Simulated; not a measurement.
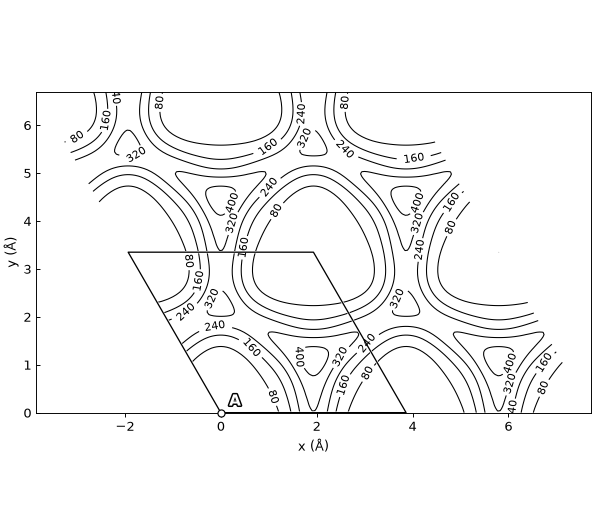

Cl on a two-dimensional sheet of HfTe₂ of the 1H type (3 atoms of substrate and one adsorbate in a 1 × 1 cell). Cl is moved over the surface cell; relaxed at each place: the height of the adsorbate's atoms; substrate rigid; the origin of the map has the adsorbate above Te2. Places are given modulo a cell vector. The map is drawn in real space over the plane of the surface. The grid has 6 × 6 points; 10 points were computed and 26 follow by symmetry. Energies: meV, counted from the lowest grid point. With one adsorbate in each 1 × 1 cell, its nearest image is 3.9 Å away, so neighbouring adsorbates interact. Computed with DFT PBE+D3(BJ), scalar-relativistic, plane waves, PAW. Settings: cutoff 420 eV, k-mesh 9×9×1, gaussian smearing 0.05 eV, spin-polarised.

Drawn: contour lines labelled in meV, the outline of one cell of the 2 × 2 shown, the point A. Between grid points the surface is interpolated.

> Find the lowest pass out of the well at A.

The easiest path leads from the well at the top site over a surface Te atom, (0/6, 0/6) of the cell vectors to its copy one period on. Its highest point lies about 290 meV above the bottom of the first well on the interpolated surface, at about (0.13, 0.56) of the cell vectors. This is the barrier on the constrained surface; relaxing the other coordinates would change it.

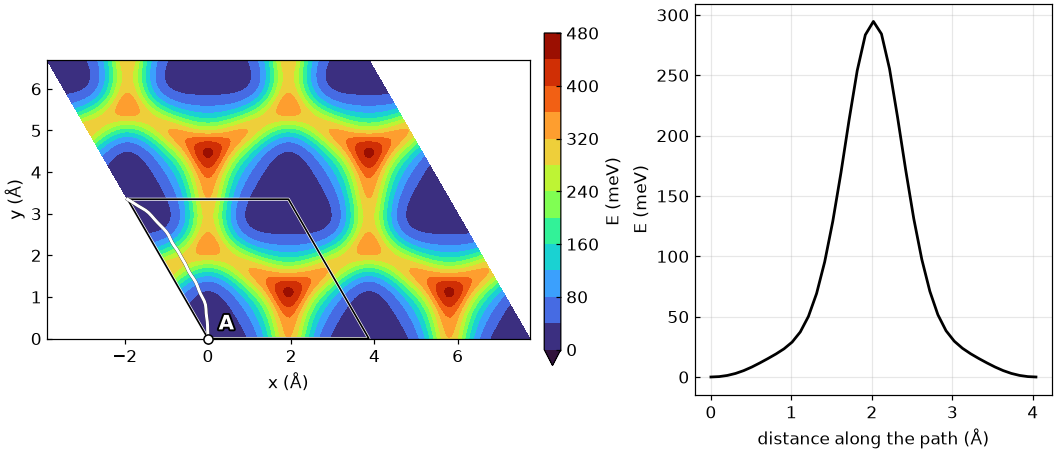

The picture shows filled contours, a line along the lowest path, the outline of one cell of the 2 × 2 shown, the energy along the path at the right. Between grid points the surface is interpolated.

PAW datasets: the set soft_1.

Run time: the run behind this (4 atoms in its input) needed 24 min of wall time on 2 threads of Arm Neoverse V2. Launch command: `dft run input.yaml --threads 2 --pin off --max-ram 6144MiB --backend cpu --events-out ev --progress --plain --runs-dir out`. The host was shared, and the program was a development build.
